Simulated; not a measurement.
System Ge (space group P6_3/mmc, No. 194); source of the atomic positions: the end point of a relaxation with the program, DFT, PBE, plane waves (420 eV) with PAW, scalar-relativistic; the starting structure was generated, so it need not be a known form of this composition.

```yaml
crystal:
  lattice:
    - [3.02188, 0.00000, 0.00000]
    - [-1.51094, 2.61702, 0.00000]
    - [0.00000, 0.00000, 9.87748]
  atoms:
    - { symbol: Ge, position: [0.00000, 0.00000, 0.00000] }
    - { symbol: Ge, position: [0.00000, 0.00000, 0.50000] }
    - { symbol: Ge, position: [0.33333, 0.66667, 0.25000] }
    - { symbol: Ge, position: [0.66667, 0.33333, 0.75000] }
```

Describe the stacking along c, with columns A (0, 0), B (1/3, 2/3), C (2/3, 1/3) of the hexagonal mesh.

Ge(A) – Ge(B) – Ge(A) – Ge(C) (four layers in 9.88 Å).

As equal spheres, ABAC: a mixed close packing, (ch) in Jagodzinski's notation.

Polytype symbol 4H, Ramsdell's symbol (number of layers in the repeat and lattice).

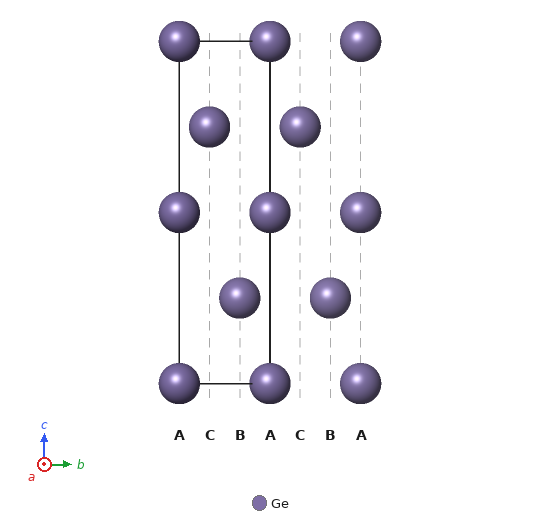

The picture looks along a close-packed row of the hexagonal mesh; c points upwards. The dashed lines mark the three columns A (0, 0), B (1/3, 2/3) and C (2/3, 1/3). The sequence starts with the first layer at or above the cell's origin.

The PBE relaxation behind this (4 atoms in its input) took 36 s of wall time on one thread (processor not recorded). The program was a development build.
